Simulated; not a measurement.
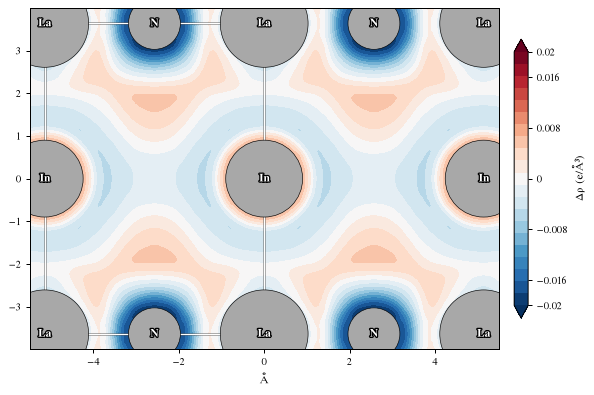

La$_{3}$InN. Difference of the valence pseudo-densities of two functionals at the same geometry, on the (011̄) plane of the calculation cell: PBE less r2SCAN.

Both computed with an electronic-structure code (plane waves, PAW), on the same k-point mesh. Grey discs cover the atomic cores.

> What does the difference map show?

Against r2SCAN, PBE gives less density around N (−0.016 e/Å³ on average at 0.8 Å from the nucleus).

Time and hardware: of two timed runs behind this, the shorter took 5.5 s of wall time and the longer 18 s, on 4 threads of Intel Xeon Platinum 8259CL (Skylake/Cascade Lake). Shared hosts; development build.
